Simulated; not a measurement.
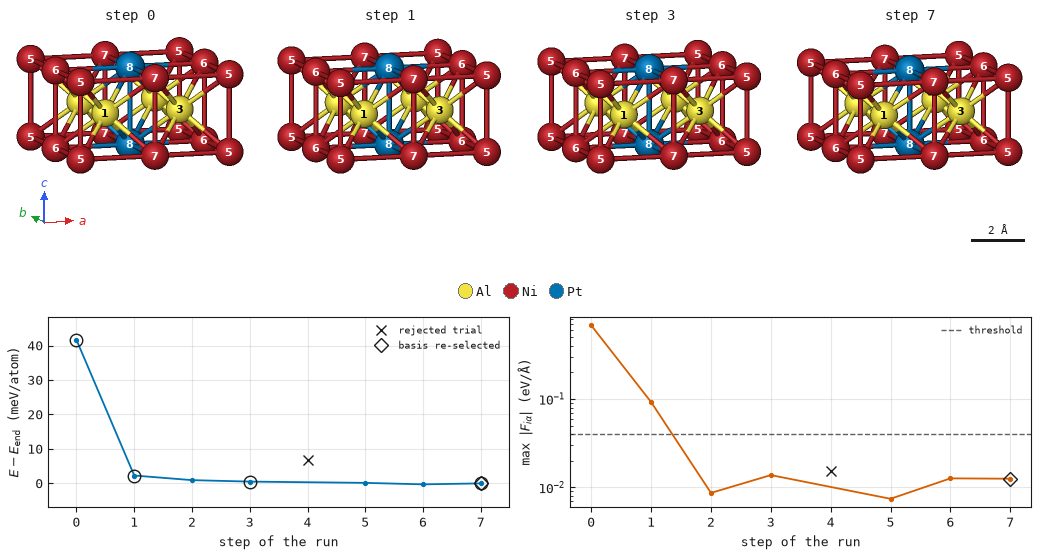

Frames of a relaxation of a crystal of Al4Ni3Pt (a generated structure, set up in P4/mmm) (coarse preliminary run), marked on the history of the run. A ball-and-stick model of the cell of the calculation, seen slightly off an axis.

Level of theory: DFT PBE, scalar-relativistic, plane waves, PAW. (plane-wave cutoff 420 eV; k-point mesh 4 × 4 × 6; occupations gaussian; smearing width 0.1 eV; collinear spin; cell and atoms relaxed; force threshold 0.04 eV/Å; at most 70 steps)

Q: What happens along the run?

A: The largest moves relative to the cell, 0.088 Å, are those of Al atoms. Ni and Pt stay in place. The volume changes by −5.8 %, with a = b 6.013 → 5.971 Å (−0.7 %), c 3.007 → 2.872 Å (−4.5 %). Near-neighbour distances that change, for instance: Al–Al 3.007 → 2.861 Å, Ni–Ni 3.007 → 2.872 Å, Pt–Pt 3.007 → 2.872 Å, Al–Ni 2.604 → 2.481 Å. The space group stays P4/mmm (No. 123). The energy falls by 41.7 meV per atom in 5 accepted moves (7 points after the start). The largest force component goes from 0.68 to 0.013 eV/Å. The pressure goes from −7.21 to 0.02 GPa. The line search rejected the trial step at point 4 of the run, counted from 0. At 1 point the geometry stayed and the basis and grid were re-selected for the new cell (energy shift of 0.3 meV per atom at most each time). The program noted that the starting moments weren't kept. The run took 8.9 min on 1 thread of Intel(R) Xeon(R) Processor @ 2.50GHz (Skylake/Cascade Lake), on a shared host, peak memory 0.58 GiB. Energy changes below include the shifts from bases selected anew. From step 0 to 1: Al atoms move most (0.07 Å), volume −4.7 %, energy −39.4 meV per atom. From step 1 to 3: volume −1.2 %, energy −1.8 meV per atom. From step 3 to 7: energy −0.5 meV per atom.

```csv
step,"E − E(0), meV/atom","largest force component, eV/Å","pressure, GPa","volume, Å³/atom",note
0,0.00,0.6809,-7.21,13.591,
1,-39.37,0.0925,-1.58,12.955,
2,-40.71,0.0087,0.43,12.785,
3,-41.14,0.0138,0.22,12.798,
4,-34.84,0.0154,0.81,12.764,rejected
5,-41.51,0.0074,-0.05,12.815,
6,-41.94,0.0127,0.03,12.800,
7,-41.66,0.0125,0.02,12.800,"same geometry, new basis"
```
